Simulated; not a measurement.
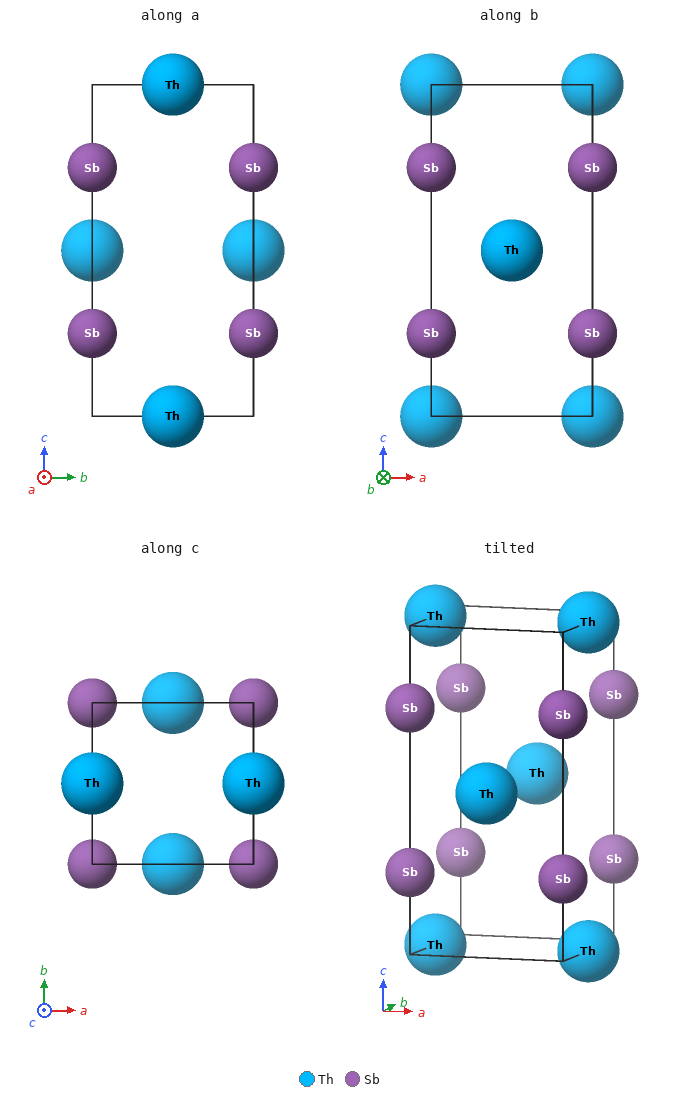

Figure: spheres-only view along the a axis, along the b axis, along the c axis and slightly off an axis. Atoms at the boundary of the conventional unit cell (the box) are drawn once for each face, edge or corner they touch.

Lattice parameters: a = 4.266 Å, b = 4.266 Å, c = 8.780 Å, α = 90.00°, β = 90.00°, γ = 90.00°.

Transcribe the picture into a table of Wyckoff sites.

Space group P4_2/mmc (No. 131).
```tsv
atom	site	x	y	z
Th	2c	0.0000	0.5000	0.0000
Sb	2e	0.0000	0.0000	0.2500
```

The cell started as a structure type filled with these elements by a generator (whether the compound takes this form wasn't checked). It was relaxed at fixed volume with the program, DFT PBEsol, scalar-relativistic, plane waves, PAW.

Run time: a run of the PBEsol fixed-volume relaxation behind this (4 atoms in its input) needed 25 s on 4 threads of Arm Neoverse N1, with a peak memory of 0.61 GiB. The host was shared, and the program was a development build.
